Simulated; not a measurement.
Density-of-states calculation, with input and output: LaTl3 (part 2 of 2)

Continued. System: LaTl3 (Pm-3m, 4 atoms in the cell). Method: DFT PBE+U by linear response, scalar-relativistic, plane waves, PAW, no spin polarisation; cutoff 420 eV, 6×6×6 k-mesh, Gaussian smearing of 0.05 eV. It belongs to a series of runs on one base structure; here: U by self-consistent.

Geometry of the input (Å; fractional positions):
```
4.7990  0.0000  0.0000
0.0000  4.7990  0.0000
0.0000  0.0000  4.7990
La 0.0000  0.0000  0.0000
Tl 0.0000  0.5000  0.5000
Tl 0.5000  0.5000  0.0000
Tl 0.5000  0.0000  0.5000
```

## Log, continued
```
SCF iter   1: F=—  HF=-40583.760484 eV  |F-HF|=—  |Δ(HF+E_count)|=         —  Δρ=1.03e-4  dr2=1.85e-5  ethr=1.05e-6  ⟨swp⟩=12.6  Hψ=6206  notcnv=0
preconditioner: auto → Resta (q_TF=auto, 2.390 Å⁻¹)  ε∞=5.1  [insulator: Δε(μ)=0.089 eV  Ē_g=12.028 eV  σ=0.050 eV  W_gap=0.62  n_scr=26 (ndim 8)  ℏωp=24.5 eV  f_vac=0.000  D(μ)=2.30/eV (n_scr^D=18)  ε∞_Penn≈5.1]
SCF iter   2: F=—  HF=-40583.760480 eV  |F-HF|=—  |Δ(HF+E_count)|=   3.55e-6  Δρ=4.69e-5  dr2=2.84e-6  ethr=3.71e-8  ⟨swp⟩=4.1  Hψ=1539  notcnv=0
iter 3 solved again at ethr=8.08e-11 eV; its pass at ethr=5.67e-9 eV (dr2=4.04e-8 eV) is discarded
SCF iter   3: F=—  HF=-40583.760479 eV  |F-HF|=—  |Δ(HF+E_count)|=   9.39e-7  Δρ=7.62e-6  dr2=4.35e-8  ethr=8.08e-11  ⟨swp⟩=4.6  Hψ=3574  notcnv=0
SCF iter   4: F=—  HF=-40583.760479 eV  |F-HF|=—  |Δ(HF+E_count)|=   7.79e-9  Δρ=1.11e-6  dr2=1.29e-9  ethr=8.08e-11  ⟨swp⟩=4.7  Hψ=1378  notcnv=0
SCF iter   5: F=—  HF=-40583.760479 eV  |F-HF|=—  |Δ(HF+E_count)|=  4.58e-10  Δρ=3.33e-7  dr2=1.73e-10  ethr=2.59e-12  ⟨swp⟩=4.5  Hψ=1574  notcnv=0
SCF iter   6: F=—  HF=-40583.760479 eV  |F-HF|=—  |Δ(HF+E_count)|=  4.37e-11  Δρ=7.42e-8  dr2=1.73e-11  ethr=1.00e-12  ⟨swp⟩=4.0  Hψ=1326  notcnv=0
SCF iter   7: F=-40583.760479 eV  HF=-40583.760479 eV  |F-HF|=2.18e-11  |Δ(HF+E_count)|=  7.28e-12  Δρ=2.97e-8  dr2=2.60e-12  ethr=1.00e-12  ⟨swp⟩=2.0  Hψ=1225  notcnv=0
SCF 5 converged in 7 iterations: F = -40583.760479 eV  dr2 = 2.60e-12
NSCF: frozen V_eff on 20 k-points
NSCF: frozen V_eff on 80 k-points
DFPT response loops at q = (0, 0, -0.5) (fractional): mixed as the last ones told, above
NSCF: frozen V_eff on 80 k-points
DFPT response loops at q = (0, -0.5, -0.5) (fractional): mixed as the last ones told, above
NSCF: frozen V_eff on 20 k-points
DFPT response loops at q = (0, 0, 0) (fractional): mixed as the last ones told, above
NSCF: frozen V_eff on 40 k-points
DFPT response loops at q = (-0.5, -0.5, -0.5) (fractional): mixed as the last ones told, above
LR-U cycle 5: largest |computed − input| of the U and V asked for = 0.0491 eV
LR-U cycle 6: input U_eff = [2.722] eV
iter 1 solved again at ethr=8.96e-7 eV; its pass at ethr=1.00e-1 eV (dr2=4.48e-4 eV) is discarded
SCF iter   1: F=—  HF=-40583.758337 eV  |F-HF|=—  |Δ(HF+E_count)|=         —  Δρ=3.59e-5  dr2=2.10e-6  ethr=8.96e-7  ⟨swp⟩=12.8  Hψ=6245  notcnv=0
preconditioner: auto → Resta (q_TF=auto, 2.390 Å⁻¹)  ε∞=5.1  [insulator: Δε(μ)=0.089 eV  Ē_g=12.040 eV  σ=0.050 eV  W_gap=0.62  n_scr=26 (ndim 8)  ℏωp=24.5 eV  f_vac=0.000  D(μ)=2.31/eV (n_scr^D=18)  ε∞_Penn≈5.1]
SCF iter   2: F=—  HF=-40583.758338 eV  |F-HF|=—  |Δ(HF+E_count)|=   1.27e-6  Δρ=1.61e-5  dr2=3.61e-7  ethr=4.20e-9  ⟨swp⟩=4.7  Hψ=2061  notcnv=0
iter 3 solved again at ethr=1.10e-11 eV; its pass at ethr=7.21e-10 eV (dr2=5.49e-9 eV) is discarded
SCF iter   3: F=—  HF=-40583.758338 eV  |F-HF|=—  |Δ(HF+E_count)|=   1.31e-7  Δρ=2.48e-6  dr2=6.16e-9  ethr=1.10e-11  ⟨swp⟩=4.8  Hψ=3178  notcnv=0
SCF iter   4: F=—  HF=-40583.758338 eV  |F-HF|=—  |Δ(HF+E_count)|=   1.16e-9  Δρ=6.88e-7  dr2=9.27e-10  ethr=1.10e-11  ⟨swp⟩=4.9  Hψ=1526  notcnv=0
SCF iter   5: F=—  HF=-40583.758338 eV  |F-HF|=—  |Δ(HF+E_count)|=  2.11e-10  Δρ=2.77e-7  dr2=1.36e-10  ethr=1.85e-12  ⟨swp⟩=3.6  Hψ=1358  notcnv=0
SCF iter   6: F=-40583.758338 eV  HF=-40583.758338 eV  |F-HF|=1.46e-11  |Δ(HF+E_count)|=  1.46e-11  Δρ=5.75e-8  dr2=3.45e-12  ethr=1.00e-12  ⟨swp⟩=3.6  Hψ=1289  notcnv=0
SCF 6 converged in 6 iterations: F = -40583.758338 eV  dr2 = 3.45e-12
NSCF: frozen V_eff on 20 k-points
NSCF: frozen V_eff on 80 k-points
DFPT response loops at q = (0, 0, -0.5) (fractional): mixed as the last ones told, above
NSCF: frozen V_eff on 80 k-points
DFPT response loops at q = (0, -0.5, -0.5) (fractional): mixed as the last ones told, above
NSCF: frozen V_eff on 20 k-points
DFPT response loops at q = (0, 0, 0) (fractional): mixed as the last ones told, above
NSCF: frozen V_eff on 40 k-points
DFPT response loops at q = (-0.5, -0.5, -0.5) (fractional): mixed as the last ones told, above
LR-U cycle 6: largest |computed − input| of the U and V asked for = 0.0168 eV
LR-U cycle 7: input U_eff = [2.706] eV
iter 1 solved again at ethr=9.36e-7 eV; its pass at ethr=1.00e-1 eV (dr2=4.68e-4 eV) is discarded
SCF iter   1: F=—  HF=-40583.759066 eV  |F-HF|=—  |Δ(HF+E_count)|=         —  Δρ=1.21e-5  dr2=2.94e-7  ethr=9.36e-7  ⟨swp⟩=12.8  Hψ=6238  notcnv=0
preconditioner: auto → Resta (q_TF=auto, 2.390 Å⁻¹)  ε∞=5.1  [insulator: Δε(μ)=0.089 eV  Ē_g=12.036 eV  σ=0.050 eV  W_gap=0.62  n_scr=26 (ndim 8)  ℏωp=24.5 eV  f_vac=0.000  D(μ)=2.30/eV (n_scr^D=18)  ε∞_Penn≈5.1]
SCF iter   2: F=—  HF=-40583.759068 eV  |F-HF|=—  |Δ(HF+E_count)|=   1.92e-6  Δρ=5.65e-6  dr2=3.48e-8  ethr=5.88e-10  ⟨swp⟩=5.5  Hψ=2654  notcnv=0
iter 3 solved again at ethr=1.48e-12 eV; its pass at ethr=6.95e-11 eV (dr2=7.38e-10 eV) is discarded
SCF iter   3: F=—  HF=-40583.759068 eV  |F-HF|=—  |Δ(HF+E_count)|=   1.37e-8  Δρ=1.20e-6  dr2=7.62e-10  ethr=1.48e-12  ⟨swp⟩=4.8  Hψ=3164  notcnv=0
SCF iter   4: F=—  HF=-40583.759068 eV  |F-HF|=—  |Δ(HF+E_count)|=  2.69e-10  Δρ=3.27e-7  dr2=6.55e-11  ethr=1.48e-12  ⟨swp⟩=3.0  Hψ=1342  notcnv=0
SCF iter   5: F=-40583.759068 eV  HF=-40583.759068 eV  |F-HF|=1.46e-11  |Δ(HF+E_count)|=  2.18e-11  Δρ=5.55e-8  dr2=4.86e-12  ethr=1.00e-12  ⟨swp⟩=2.0  Hψ=1225  notcnv=0
SCF 7 converged in 5 iterations: F = -40583.759068 eV  dr2 = 4.86e-12
NSCF: frozen V_eff on 20 k-points
NSCF: frozen V_eff on 80 k-points
DFPT response loops at q = (0, 0, -0.5) (fractional): mixed as the last ones told, above
NSCF: frozen V_eff on 80 k-points
DFPT response loops at q = (0, -0.5, -0.5) (fractional): mixed as the last ones told, above
NSCF: frozen V_eff on 20 k-points
DFPT response loops at q = (0, 0, 0) (fractional): mixed as the last ones told, above
NSCF: frozen V_eff on 40 k-points
DFPT response loops at q = (-0.5, -0.5, -0.5) (fractional): mixed as the last ones told, above
LR-U cycle 7: largest |computed − input| of the U and V asked for = 0.0057 eV
LR-U result after 7 cycle(s), on the 2×2×2 q mesh at shift [0, 0, 0]:
  orbit [0]: n₀ = 0.0876, χ₀ = -0.0404 eV⁻¹, χ = -0.0364 eV⁻¹, U = 2.711 eV (written back: yes)
  q = [0.0000, 0.0000, 0.0000], weight 0.1250: sites [0] shifted on 20 pairs of k-points with 30 bands, 5 passes, the loops' stops and last bands leave some 3.3e-6 eV⁻¹ in χ
  q = [0.0000, 0.0000, -0.5000], weight 0.3750: sites [0] shifted on 40 pairs of k-points with 30 bands, 4 passes, the loops' stops and last bands leave some 4.4e-6 eV⁻¹ in χ
  q = [0.0000, -0.5000, -0.5000], weight 0.3750: sites [0] shifted on 40 pairs of k-points with 30 bands, 4 passes, the loops' stops and last bands leave some 4.3e-6 eV⁻¹ in χ
  q = [-0.5000, -0.5000, -0.5000], weight 0.1250: sites [0] shifted on 20 pairs of k-points with 30 bands, 4 passes, the loops' stops and last bands leave some 3.4e-6 eV⁻¹ in χ
SCF iter   1: F=—  HF=-40585.032312 eV  |F-HF|=—  |Δ(HF+E_count)|=         —  Δρ=3.72e-2  dr2=4.40e0  ethr=3.10e-3  ⟨swp⟩=4.9  Hψ=2430  notcnv=0
preconditioner: auto → Resta (q_TF=auto, 2.390 Å⁻¹)  ε∞=6.1  [insulator: Δε(μ)=0.115 eV  Ē_g=10.788 eV  σ=0.050 eV  W_gap=0.62  n_scr=26 (ndim 8)  ℏωp=24.5 eV  f_vac=0.000  D(μ)=1.92/eV (n_scr^D=6)  ε∞_Penn≈6.1]
SCF iter   2: F=—  HF=-40583.917911 eV  |F-HF|=—  |Δ(HF+E_count)|=    1.11e0  Δρ=1.48e-2  dr2=5.53e-1  ethr=3.10e-3  ⟨swp⟩=3.4  Hψ=1346  notcnv=0  defer=15
preconditioner: auto → Kerker (q_TF=auto, 2.390 Å⁻¹)  [metal: Δε(μ)=0.045 eV  Ē_g=11.691 eV  σ=0.050 eV  W_gap=0.47  n_scr=26 (ndim 8)  ℏωp=24.5 eV  f_vac=0.000  D(μ)=3.29/eV (n_scr^D=26)]
SCF iter   3: F=—  HF=-40583.771113 eV  |F-HF|=—  |Δ(HF+E_count)|=   1.47e-1  Δρ=5.14e-3  dr2=4.48e-2  ethr=1.11e-3  ⟨swp⟩=3.9  Hψ=1128  notcnv=0  defer=15
SCF iter   4: F=—  HF=-40583.758920 eV  |F-HF|=—  |Δ(HF+E_count)|=   1.22e-2  Δρ=9.84e-4  dr2=1.77e-3  ethr=8.97e-5  ⟨swp⟩=4.0  Hψ=1241  notcnv=0  defer=14
SCF iter   5: F=—  HF=-40583.758826 eV  |F-HF|=—  |Δ(HF+E_count)|=   9.40e-5  Δρ=3.06e-4  dr2=2.18e-4  ethr=3.55e-6  ⟨swp⟩=2.5  Hψ=1034  notcnv=0  defer=14
SCF iter   6: F=—  HF=-40583.758813 eV  |F-HF|=—  |Δ(HF+E_count)|=   1.32e-5  Δρ=8.83e-5  dr2=1.62e-5  ethr=4.35e-7  ⟨swp⟩=2.3  Hψ=1010  notcnv=0  defer=14
SCF iter   7: F=—  HF=-40583.758818 eV  |F-HF|=—  |Δ(HF+E_count)|=   5.34e-6  Δρ=2.31e-5  dr2=9.88e-7  ethr=3.23e-8  ⟨swp⟩=2.1  Hψ=814  notcnv=0  defer=13
SCF iter   8: F=-40583.758818 eV  HF=-40583.758818 eV  |F-HF|=5.52e-9  |Δ(HF+E_count)|=   5.48e-7  Δρ=5.41e-6  dr2=3.79e-8  ethr=2.00e-10  ⟨swp⟩=14.1  Hψ=4686  notcnv=0
SCF 8 converged in 8 iterations: F = -40583.758818 eV  dr2 = 3.79e-8
SCF converged after 8 iterations
Free energy (F): -40583.758818 eV
Harris-Foulkes:  -40583.758818 eV  (|F-HF|=5.52e-9)
Internal energy: -40583.755937 eV  (E = F + TS)
E sigma→0 (E₀):  -40583.757377 eV
Entropy (-TS):   -0.002882 eV (-0.720 meV/atom)
Fermi energy:    12.011567 eV
--- Per-component energies (eV) ---
  E_band       = 49.736669
  E_kinetic    = 1199.455937
  E_local      = -2816.427835  (includes V_loc(G=0)·N_el)
  E_nonlocal   = 1043.634362
  E_hartree    = 1042.719910
  E_xc         = -832.978064
  E_vxc        = -576.624878  (∫ρ·V_xc dr)
  E_hubbard    = 0.117882  (on-site DFT+U / exact-exchange correction)
  E_vhub       = 0.117092  (the Hubbard potential's part of the band-sum identity)
  E_paw        = -35911.030631  (= ΣΔE_a)
  E_vpaw       = -885.863090  (= ΣTr[D̂ρ^β])
  E_aug_tail   = 0.000104  (compensation charges beyond the density's cutoff)
  E_ewald      = -4309.247601
  E_smearing   = -0.002882  (= −TS)
  E_closure    = -0.000000  (closes the sum)
  Σ components = -40583.758818   (vs F -40583.758818, Δ=0.00e0)
--- Forces (eV/Å), atoms counted from 1 ---
  atom   1  La    -0.00000000    -0.00000000    -0.00000000
  atom   2  Tl     0.00000000     0.00000000    -0.00000000
  atom   3  Tl     0.00000000    -0.00000000     0.00000000
  atom   4  Tl     0.00000000    -0.00000000    -0.00000000
  max |Σ_I F_I| component: 2.11e-28 eV/Å
--- Stress (GPa, compression-positive) ---
        3.697221       0.000000       0.000000
       -0.000000       3.697221       0.000000
        0.000000       0.000000       3.697221
  P = ⅓ Tr σ = 3.6972 GPa (36.972 kbar)
--- Band table (eV; the first three rows and the last of 20) ---
  k-point 0: bands = ["-20.9686", "-4.6677", "-4.6677", "-4.6677", "0.1932", "0.1932", "0.1932", "0.1976", "0.3904", "0.3904", "0.6525", "0.6525", "0.6525", "0.8521", "0.8521", "1.0385", "1.1123", "1.1123", "1.1123", "2.5985", "7.9559", "7.9559", "11.1248", "11.1248", "11.1248", "14.2423", "14.2423", "14.2423", "14.4502", "14.4502"]
  k-point 1: bands = ["-20.9675", "-4.7119", "-4.6737", "-4.6737", "0.2078", "0.2431", "0.2489", "0.2489", "0.4160", "0.4340", "0.6376", "0.6722", "0.6722", "0.8223", "0.8531", "1.0076", "1.0449", "1.0449", "1.1123", "2.8337", "7.2374", "8.0598", "11.0842", "11.0842", "11.6596", "13.0586", "13.7316", "13.7316", "14.4387", "14.8542"]
  k-point 2: bands = ["-20.9654", "-4.7974", "-4.6855", "-4.6855", "0.2407", "0.3570", "0.4016", "0.4016", "0.4688", "0.5430", "0.6042", "0.7081", "0.7081", "0.7348", "0.8499", "0.8736", "0.8736", "0.9295", "1.1124", "3.4979", "5.9131", "8.3249", "10.9184", "10.9184", "11.7519", "12.7194", "13.6565", "13.6565", "14.4159", "14.8954"]
  k-point 19: bands = ["-20.9590", "-4.7440", "-4.7440", "-4.7440", "0.3288", "0.3288", "0.3288", "0.3436", "0.4776", "0.4776", "0.4776", "0.7175", "0.7175", "0.7175", "0.7339", "0.7339", "1.0486", "1.0486", "1.0486", "6.1782", "6.1782", "6.1782", "8.9580", "10.7512", "10.7512", "10.7512", "14.8090", "14.8090", "14.8090", "14.8892"]
Occupation matrices written to [file]
--- Löwdin populations: 4 sites ---
  site symbol       q [e]
     0     La     10.6930
     1     Tl     13.0837
     2     Tl     13.0837
     3     Tl     13.0837
  spilling = 0.001122 (of n_electrons = 50.000000)
--- Occupation matrices: 1 shell (run DFT+U table (all-electron-ortho-atomic); ε = 8.19e-4) ---
  La0 f_4F: site group Oh (m-3m)
  La0 f_4F -      Tr n = 0.0438  λ = 0.005 0.005 0.005 0.005 0.008 0.008 0.008  [4× z3 0.25 (T1u 0.75) T1u(0.75) | 3× z(x2-y2) 0.33 (T2u 1.00) T2u(1.00)]
  Tr n, λ and their labels are of the run-group-symmetrised matrices; stabiliser: 96 of 96 elements of G0×{1,Θ} (closed), max defect 3.5e-17 at τ = 1.7e-4
```

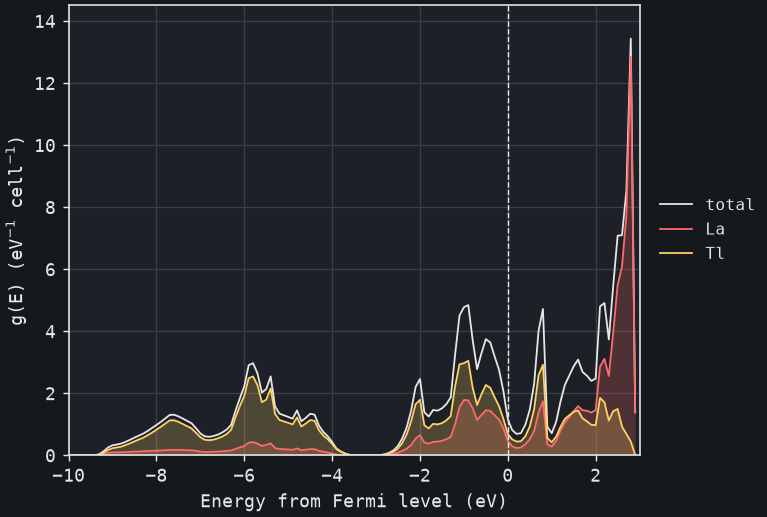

Density of states (projected on Löwdin-orthogonalised atomic shells), with energies from the Fermi level. There are states at the Fermi level: a metal at this level of theory.

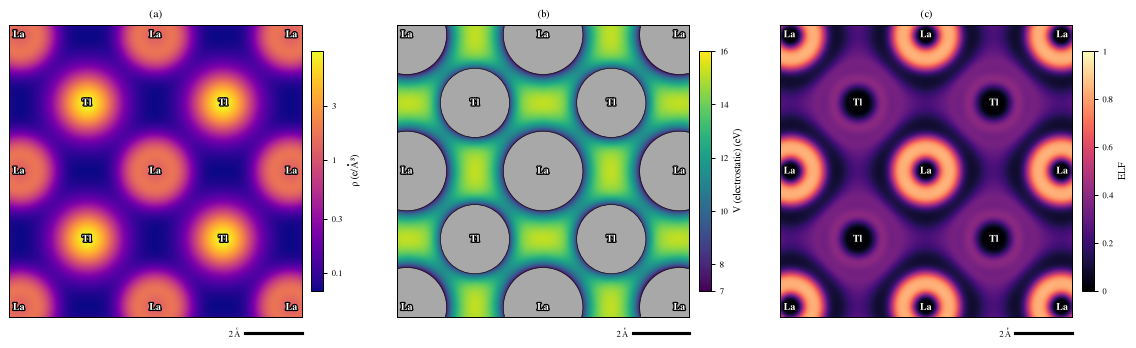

(a) valence charge density (pseudo); (b) electrostatic potential (local pseudopotential plus Hartree) felt by an electron; (c) electron localisation function on the (010) plane of the conventional cell. Grey discs, where drawn, cover atomic cores. The section cuts through La and Tl sites. La–Tl (3.39 Å): ρ at the midpoint is about 0.14 e/Å³; the ELF is about 0.15 at the midpoint (no localised pair between them). Away from the nuclei the density in this plane falls to 0.07 e/Å³ at its lowest. The strong features right at La lie inside the PAW spheres (semicore, d or f shells) and say nothing about bonding. Outside the cores the potential energy rises away from the atoms and is highest about 2.4 Å from the nearest atoms; outside the discs it spans about 7 eV, and its zero is arbitrary. The plotted fields are those of the smooth pseudo-waves, so they aren't physical inside the PAW spheres.

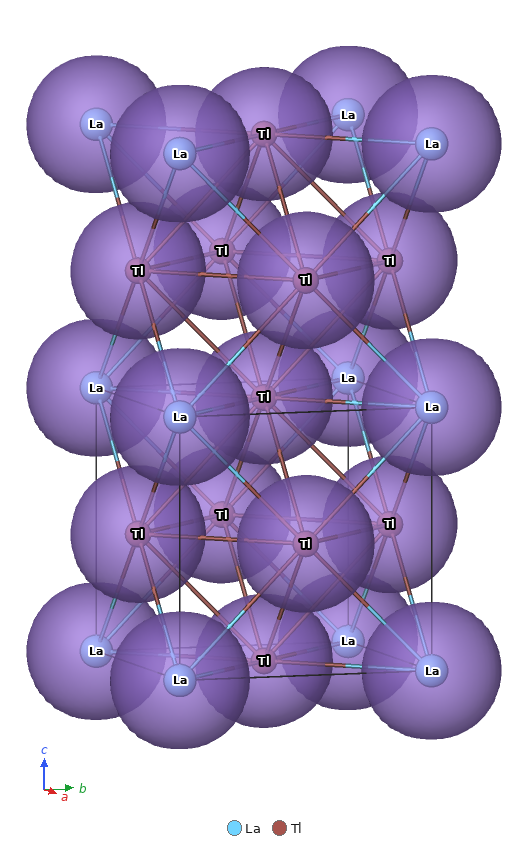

Isosurface of the valence pseudo-density at 0.3 e/Å³ (purple), seen slightly off an axis. Sticks mark near contacts. The outline is the cell set on symmetry axes. At this value the density breaks into separate islands; it holds about 80 % of the electrons treated as valence (semicore included). It is pinched off along the La–Tl (3.39 Å) and Tl–Tl (3.39 Å) contacts. On the grid the lowest density along these lines, outside the cores, is 0.14 e/Å³ (La–Tl, 3.39 Å) and 0.14 e/Å³ (Tl–Tl, 3.39 Å).

## Summary

```json
{"quantity": "outcome", "value": "converged"}
{"quantity": "space group (tolerance 0.01 Å)", "value": "Pm-3m (221)"}
{"quantity": "electrons treated", "value": "50"}
{"quantity": "free energy", "value": "−40583.7588 eV"}
{"quantity": "Fermi energy", "value": "12.012 eV"}
{"quantity": "gap on the k-point mesh", "value": "none (metallic)"}
{"quantity": "pressure", "value": "3.70 GPa"}
{"quantity": "largest force (length of the vector)", "value": "under 0.001 eV/Å"}
{"quantity": "wall time", "value": "2.9 min (CPU time 11 min)"}
{"quantity": "peak memory", "value": "0.69 GiB"}
```

## Notes

The program warns: the SCF threshold is looser than advised for the printed stress. Spin–orbit coupling is left out, which matters for Tl.

Hardware: 4 threads of Arm Neoverse V1. The host was shared, and the program was a development build.
